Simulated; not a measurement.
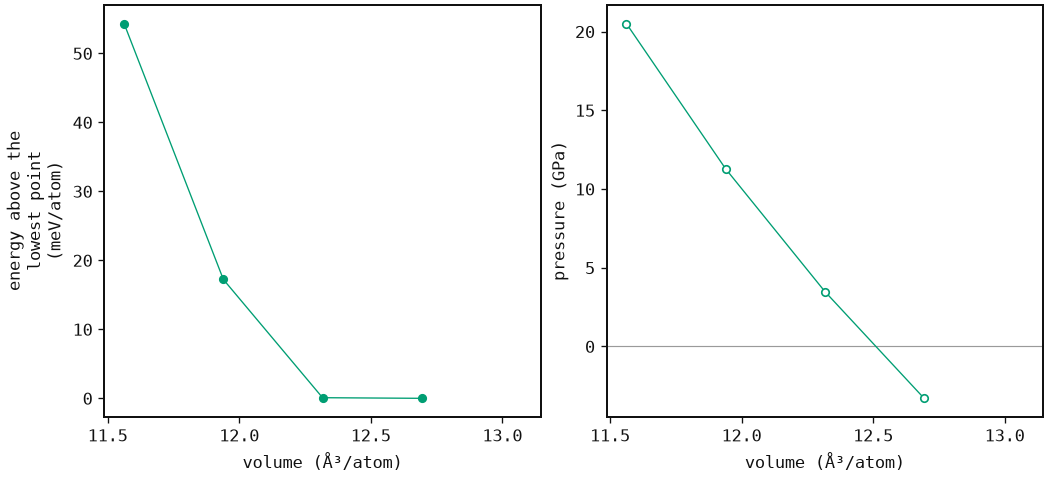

Plotted: energy above the lowest point and pressure against volume for HfC, space group Fm-3m (No. 225) (one of a set of cubic test structures, which need not be the stable phase).

Calculation (development build): equation of state of a cubic crystal from periodic Kohn-Sham density functional theory without spin, third-order Birch-Murnaghan fit to the free energies; pressure corrected for the finite basis. Level: HSE06.

structure type rock salt; atoms in cell 2; space group number 225; lattice centring face-centred primitive; k mesh 4×4×4; occupation method Fermi–Dirac; occupation width 0.1 eV; wave cutoff 700 eV; datasets hard PAW; density tolerance 1e-10 eV; bands 19; density cutoff ratio 4; search for lower states default; exchange singularity regularized.

The point at volume 13.07 Å³/atom is left out of the plot. What does the calculation give there?

```json
{"volume (Å³/atom)": "13.07", "energy above the lowest point (meV/atom)": "15.0", "pressure (GPa)": "-9.3"}
```

Note: coarse k-mesh, values are not converged in k; pseudopotentials made with PBE, not this functional.
